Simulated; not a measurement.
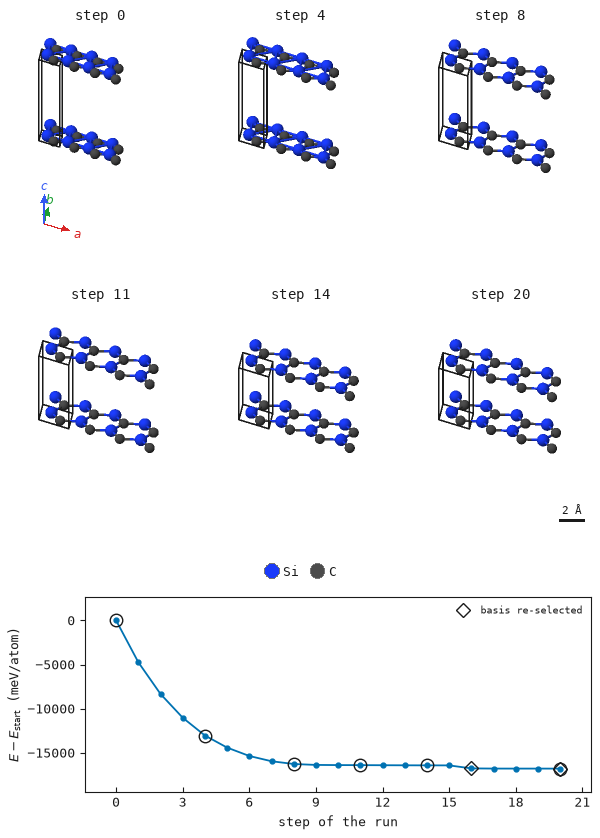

Frames of a relaxation of a crystal of SiC (a generated structure, set up in P-6m2) (coarse preliminary run), marked on the history of the run. The picture is a ball-and-stick view of the cell of the calculation, repeated 4 × 2 × 1 with one cell outlined, seen from a free direction.

All numbers below come from DFT PBE, scalar-relativistic, plane waves, PAW.

Input
```yaml
crystal:
  lattice:
    - [2.10444031, 0.0, 0.0]
    - [-1.05222015, 1.82249877, 0.0]
    - [0.0, 0.0, 7.3031734]
  atoms:
    - { symbol: Si, position: [0.33333333, 0.66666667, 0.0] }
    - { symbol: C, position: [0.66666667, 0.33333333, 0.0] }
basis:
  ecutwfc: 420
kpoints:
  mp_grid: { grid: [12, 12, 4] }
hamiltonian:
  xc: pbe
scf:
  occupations: { method: gaussian, width: 0.1 }
  lower_state_search: "off"
output:
  forces: true
  stress: true
  eigenvalues: true
relax:
  adjacent_minimum: "off"
  f_tol: 0.04
  max_steps: 70
  cell: { stress_tol: 0.4 }
```

Run as
```bash
dft run input.yaml --threads 1 --pin off --max-ram 2560MiB --backend cpu --events-out ev --progress --plain --runs-dir out
```

Q: Describe the path.

A: No atom moves by more than 0.005 Å relative to the cell. Cell: a = b 2.104 → 3.096 Å (+47.1 %), c 7.303 → 4.637 Å (−36.5 %). Volume +37.4 %. Some distances before and after: Si1–C2 2.430 → 3.575 Å, C2–C2 2.104 → 3.096 Å, Si1–Si1 2.104 → 3.096 Å, Si1–C2 (another image) 1.215 → 1.788 Å. The space group stays P-6m2 (No. 187). After 18 accepted moves (20 points after the start) the energy has fallen by 16789 meV per atom. All forces vanish by symmetry, so only the cell relaxes. The pressure goes from 421.64 to 0.10 GPa. At 2 points the geometry stayed and the basis and grid were re-selected for the new cell (energy shift of 339 meV per atom at most each time). The run took 52 s on 1 thread of Intel(R) Xeon(R) Processor @ 2.70GHz, on a shared host, peak memory 0.34 GiB. Energy changes below include the shifts from bases selected anew. From step 0 to 4: volume +39.2 %, energy −13037 meV per atom. From step 4 to 8: volume +26.1 %, energy −3228 meV per atom. From step 8 to 11: volume −6.8 %, energy −128 meV per atom. From step 11 to 14: volume −18.4 %, energy −26.0 meV per atom. From step 14 to 20: volume +3.0 %, energy −369 meV per atom.

```
step  E − E(0), meV/atom  pressure, GPa  volume, Å³/atom                      note
   0                0.00         421.64           14.005                          
   1            -4733.94         307.64           15.404                          
   2            -8330.95         221.58           16.868                          
   3           -11021.18         157.03           18.397                          
   4           -13037.20         110.72           19.491                          
   5           -14406.57          78.73           19.992                          
   6           -15356.77          49.61           21.513                          
   7           -15952.45          27.72           23.104                          
   8           -16265.28          11.76           24.578                          
   9           -16370.08           2.43           24.553                          
  10           -16388.28          -0.20           23.543                          
  11           -16393.69          -0.33           22.895                          
  12           -16403.92          -0.39           21.506                          
  13           -16412.74          -0.33           20.097                          
  14           -16419.66          -0.20           18.681                          
  15           -16422.98           0.01           17.264                          
  16           -16762.36           7.79           17.264  same geometry, new basis
  17           -16782.91           2.17           19.175                          
  18           -16785.46           0.39           19.113                          
  19           -16785.28           0.03           19.249                          
  20           -16788.91           0.10           19.249  same geometry, new basis
```
